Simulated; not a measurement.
## MgO: a changed input and its effect

System: MgO (P2/m, 4 atoms in the cell).
Method of run 1: DFT PBE, scalar-relativistic, plane waves, PAW, no spin polarisation.

The structure was made by a generator, so it may or may not be a known phase. Text and figures count atoms from 1; the logs count them from 0 in places.

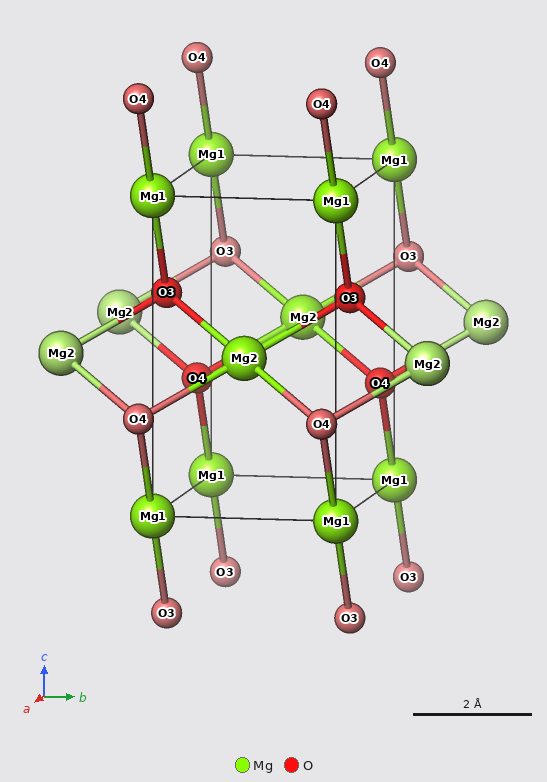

Figure 1. The structure as given in the input (ball-and-stick view of the cell of the calculation, seen slightly off an axis; neighbours outside the cell are drawn fainter; atoms are numbered from 1 in the order of the input). An atom can appear more than once, as a periodic image. Near neighbours in the periodic cell (some may lie outside the picture): Mg has 2 O at 2.20 Å; Mg has 4 O at 2.20 Å; O has 3 Mg at 2.20 Å.

### Input, run 1
```yaml
crystal:
  lattice:
    - [5.08521739, 0.0, 0.0]
    - [0.0, 3.17826087, 0.0]
    - [0.0, 0.0, 5.50490931]
  atoms:
    - { symbol: Mg, position: [0.0, 0.0, 0.0] }
    - { symbol: Mg, position: [0.0, 0.5, 0.5] }
    - { symbol: O, position: [0.76, 0.0, 0.66666667] }
    - { symbol: O, position: [0.24, 0.0, 0.33333333] }
basis:
  ecutwfc: 420
kpoints:
  mp_grid: { grid: [4, 6, 4] }
hamiltonian:
  xc: pbe
scf:
  occupations: { method: gaussian, width: 0.1 }
  lower_state_search: "off"
output:
  forces: true
  stress: true
  eigenvalues: true
```

Launched with:
```bash
dft run input.yaml --threads 1 --pin off --max-ram 2560MiB --backend cpu --events-out ev --progress --plain --runs-dir out
```

Hardware: 1 thread of Intel Xeon @ 2.70GHz, 189 GiB of memory available, shared host.

### Output, shortened to warnings, some set-up lines, iterations and results (run 1)
```
Basis set: ecut = 420 eV, 1733 PW (Γ), exchange–correlation on 72×48×80 points (8 copies of the dense FFT grid, shifted against one another)
Symmetry: 4 space group operations
k-points: 40 of 96
Initial density: superposition of atomic densities (neutral atoms: chi_scale 0, normalization atom), corrected by the library's trained network
[...]
SCF iter   1: F=—  HF=-4981.909516 eV  |F-HF|=—  |Δ(HF+E_count)|=         —  Δρ=2.39e-3  dr2=4.10e-3  ethr=1.77e-3  ⟨swp⟩=5.9  Hψ=3879  notcnv=0
SCF iter   2: F=—  HF=-4981.909831 eV  |F-HF|=—  |Δ(HF+E_count)|=   3.15e-4  Δρ=1.06e-3  dr2=8.38e-4  ethr=1.28e-5  ⟨swp⟩=2.0  Hψ=1532  notcnv=0
SCF iter   3: F=—  HF=-4981.910956 eV  |F-HF|=—  |Δ(HF+E_count)|=   1.12e-3  Δρ=1.24e-3  dr2=1.69e-3  ethr=2.62e-6  ⟨swp⟩=2.0  Hψ=1145  notcnv=0
SCF iter   4: F=—  HF=-4981.910715 eV  |F-HF|=—  |Δ(HF+E_count)|=   2.41e-4  Δρ=2.88e-4  dr2=8.92e-5  ethr=2.62e-6  ⟨swp⟩=2.0  Hψ=1088  notcnv=0
SCF iter   5: F=—  HF=-4981.910749 eV  |F-HF|=—  |Δ(HF+E_count)|=   3.48e-5  Δρ=6.90e-5  dr2=3.27e-6  ethr=2.79e-7  ⟨swp⟩=2.0  Hψ=1024  notcnv=0
SCF iter   6: F=-4981.910759 eV  HF=-4981.910759 eV  |F-HF|=2.56e-7  |Δ(HF+E_count)|=   9.39e-6  Δρ=7.21e-6  dr2=5.06e-8  ethr=3.13e-10  ⟨swp⟩=5.4  Hψ=4188  notcnv=0
SCF 1 converged in 6 iterations: F = -4981.910759 eV  dr2 = 5.06e-8
SCF converged after 6 iterations
Free energy (F): -4981.910759 eV
Harris-Foulkes:  -4981.910759 eV  (|F-HF|=2.56e-7)
Internal energy: -4981.908198 eV  (E = F + TS)
E sigma→0 (E₀):  -4981.909478 eV
Entropy (-TS):   -0.002561 eV (-0.640 meV/atom)
Fermi energy:    1.031645 eV
--- Per-component energies (eV) ---
  E_band       = -843.781114
  E_kinetic    = 490.447420
  E_local      = -4848.327095  (includes V_loc(G=0)·N_el)
  E_nonlocal   = 286.396279
  E_hartree    = 1806.547105
  E_xc         = -202.391092
  E_vxc        = -258.642029  (∫ρ·V_xc dr)
  E_paw        = -899.585286  (= ΣΔE_a)
  E_vpaw       = -126.756797  (= ΣTr[D̂ρ^β])
  E_aug_tail   = 0.004621  (compensation charges beyond the density's cutoff)
  E_ewald      = -1615.000151
  E_smearing   = -0.002561  (= −TS)
  E_closure    = 0.000000  (closes the sum)
  Σ components = -4981.910759   (vs F -4981.910759, Δ=0.00e0)
--- Forces (eV/Å), atoms counted from 1 ---
  atom   1  Mg     0.00000000     0.00000000     0.00000000
  atom   2  Mg     0.00000000     0.00000000     0.00000000
  atom   3  O      3.08743019     0.00000000     1.47464581
  atom   4  O     -3.08743019    -0.00000000    -1.47464581
  max |Σ_I F_I| component: 4.44e-16 eV/Å
--- Stress (GPa, compression-positive) ---
      -15.918662       0.000000      -4.552300
        0.000000      -3.295281      -0.000000
       -4.552295      -0.000000     -11.065126
  P = ⅓ Tr σ = -10.0930 GPa (-100.930 kbar)
```

The input of run 2 differs as follows (lines with − go, lines with + come):
```diff
-    - { symbol: O, position: [0.76, 0.0, 0.66666667] }
-    - { symbol: O, position: [0.24, 0.0, 0.33333333] }
+    - { symbol: O, position: [0.76, 0.0, 0.66666667], spin: 1.0 }
+    - { symbol: O, position: [0.24, 0.0, 0.33333333], spin: 1.0 }
+  populations: true
+magnetization:
+  spin_polarized: true
```

Predict how the results change.

The energy is the same within 0.01 meV per atom. With spin allowed, the absolute moment of the cell comes to 0.00 μB. The SCF takes 18 iterations against 6. On the same kind of shared host run 2 took about 4.9 times as long. The two runs start from different initial densities, which also moves the count.

### Output, shortened to warnings, some set-up lines, iterations and results (run 2)
```
WARN: the starting moments were not kept: the SCF closed with an absolute magnetisation of 3.5e-6 μB, where they sum to 2 μB in size (2 sites). That is at most 0.1 of that sum. Measured as dr2_m measures the in/out step, that magnetisation stands 3.2e-12 eV from none, at or under the dr2_threshold of 1.0e-7 eV: it is no larger than a step whose dr2_m would equal this threshold. The system may …
Basis set: ecut = 420 eV, 1733 PW (Γ), exchange–correlation on 72×48×80 points (8 copies of the dense FFT grid, shifted against one another)
Symmetry: 4 space group operations
k-points: 40 of 96
Initial density: superposition of atomic densities (chi_scale 0.1, normalization cell, long waves kept (reshape's long-wave potential 0.25 eV rms))
[...]
SCF iter   1: F=—  HF=-4982.318782 eV  |F-HF|=—  |Δ(HF+E_count)|=         —  Δρ=5.76e-2 (↑5.76e-2 ↓3.29e-2)  dr2=3.14e0  dr2_m=8.60e-1  M=0.208 μB ∫|m|=0.805 μB  β_m=0.30  …
SCF iter   2: F=—  HF=-4982.029278 eV  |F-HF|=—  |Δ(HF+E_count)|=   2.90e-1  Δρ=3.57e-2 (↑3.57e-2 ↓3.22e-2)  dr2=1.45e0  dr2_m=6.14e-1  M=0.044 μB ∫|m|=0.616 μB  β_m=0.30  …
SCF iter   3: F=—  HF=-4981.811663 eV  |F-HF|=—  |Δ(HF+E_count)|=   2.18e-1  Δρ=2.76e-2 (↑2.76e-2 ↓1.80e-2)  dr2=4.50e-1  dr2_m=3.36e-1  M=0.061 μB ∫|m|=0.536 μB  β_m=0.30  …
SCF iter   4: F=—  HF=-4981.802252 eV  |F-HF|=—  |Δ(HF+E_count)|=   9.41e-3  Δρ=1.65e-2 (↑1.61e-2 ↓1.65e-2)  dr2=1.73e-2  dr2_m=2.10e-1  M=0.026 μB ∫|m|=0.439 μB  β_m=0.30  …
SCF iter   5: F=—  HF=-4981.843081 eV  |F-HF|=—  |Δ(HF+E_count)|=   4.08e-2  Δρ=1.29e-2 (↑1.21e-2 ↓1.29e-2)  dr2=2.67e-3  dr2_m=1.27e-1  M=0.021 μB ∫|m|=0.366 μB  β_m=0.30  …
[... 9 lines ...]
SCF iter  15: F=-4981.910759 eV  HF=-4981.910759 eV  |F-HF|=4.54e-9  |Δ(HF+E_count)|=   1.45e-7  Δρ=3.79e-6 (↑3.79e-6 ↓2.93e-6)  dr2=1.24e-8  dr2_m=7.93e-9  M=0.000 μB …
SCF iter  16: F=-4981.910759 eV  HF=-4981.910759 eV  |F-HF|=1.58e-9  |Δ(HF+E_count)|=   2.08e-9  Δρ=1.60e-6 (↑1.60e-6 ↓1.52e-6)  dr2=1.59e-10  dr2_m=1.97e-9  M=0.000 μB …
SCF iter  17: F=-4981.910759 eV  HF=-4981.910759 eV  |F-HF|=1.05e-10  |Δ(HF+E_count)|=   2.36e-9  Δρ=5.72e-7 (↑5.72e-7 ↓5.12e-7)  dr2=2.10e-10  dr2_m=2.03e-10  M=-0.000 μB …
SCF iter  18: F=-4981.910759 eV  HF=-4981.910759 eV  |F-HF|=5.09e-11  |Δ(HF+E_count)|=  4.54e-10  Δρ=1.60e-7 (↑1.24e-7 ↓1.60e-7)  dr2=7.24e-11  dr2_m=6.68e-12  M=-0.000 μB …
SCF 1 converged in 18 iterations: F = -4981.910759 eV  dr2 = 7.24e-11
SCF converged after 18 iterations
Magnetization: -0.0000 μB (16.0000 up, 16.0000 down)
Absolute magnetization: 0.0000 μB (∫|ρ↑−ρ↓|, with the PAW one-centre terms)
Spin contamination: 0.0000 ħ² per cell (⟨S²⟩ above its minimum at these occupations)
Per-site moments (μB) at R_I (Å): [(1.7653799356683491e-7, 0.9090565554803497), (3.20432451045507e-8, 0.9090565646377354), (-7.132985523627684e-7, 0.9090565554803498), (-7.132985524208464e-7, 0.9090565554803497)]
Free energy (F): -4981.910759 eV
Harris-Foulkes:  -4981.910759 eV  (|F-HF|=5.09e-11)
Internal energy: -4981.908197 eV  (E = F + TS)
E sigma→0 (E₀):  -4981.909478 eV
Entropy (-TS):   -0.002562 eV (-0.640 meV/atom)
Fermi energy:    1.031532 eV
--- Per-component energies (eV) ---
  E_band       = -843.785016
  E_kinetic    = 490.447501
  E_local      = -4848.326315  (includes V_loc(G=0)·N_el)
  E_nonlocal   = 286.396450
  E_hartree    = 1806.546149
  E_xc         = -202.391028
  E_vxc        = -258.641945  (∫ρ·V_xc dr)
  E_paw        = -899.585424  (= ΣΔE_a)
  E_vpaw       = -126.757538  (= ΣTr[D̂ρ^β])
  E_aug_tail   = 0.004621  (compensation charges beyond the density's cutoff)
  E_ewald      = -1615.000151
  E_smearing   = -0.002562  (= −TS)
  E_closure    = 0.000000  (closes the sum)
  Σ components = -4981.910759   (vs F -4981.910759, Δ=0.00e0)
--- Forces (eV/Å), atoms counted from 1 ---
  atom   1  Mg     0.00000000     0.00000000     0.00000000
  atom   2  Mg     0.00000000     0.00000000    -0.00000000
  atom   3  O      3.08746269     0.00000000     1.47464914
  atom   4  O     -3.08746269    -0.00000000    -1.47464914
  max |Σ_I F_I| component: 0.00e0 eV/Å
--- Stress (GPa, compression-positive) ---
      -15.918242       0.000000      -4.551962
        0.000000      -3.295193      -0.000000
       -4.551962      -0.000000     -11.064794
  P = ⅓ Tr σ = -10.0927 GPa (-100.927 kbar)
--- Löwdin populations: 4 sites ---
  site symbol       q [e]    m [muB]
     0     Mg      8.7652     0.0000
     1     Mg      8.5687     0.0000
     2      O      7.1195    -0.0000
     3      O      7.1195    -0.0000
  spilling = 0.013345 (of n_electrons = 32.000000)
```

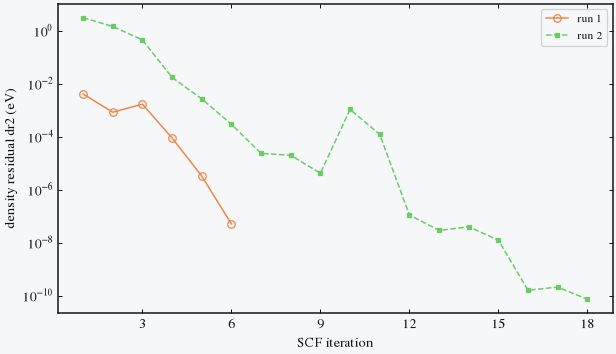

Figure 2. Convergence of the two runs: density residual dr2 against the SCF iteration. Run 1 takes 6 iterations in all, and run 2 takes 18.

### The two runs side by side

```csv
quantity,run 1,run 2
outcome,converged,converged
free energy per atom (eV),−1245.4777,−1245.4777
"energy per atom, smearing taken to zero (eV)",−1245.4774,−1245.4774
gap on the mesh (eV),0.00,0.00
pressure (GPa),−10.09,−10.09
largest force (eV/Å),3.422,3.422
SCF iterations,6,18
irreducible k-points,40,40
plane waves at Γ,1733,1733
net moment of the cell (μB),–,0.00
absolute moment of the cell (μB),–,0.00
wall time (shared host),2.4 s,12 s
```

For run 2: Warnings: starting moments were lost or changed.
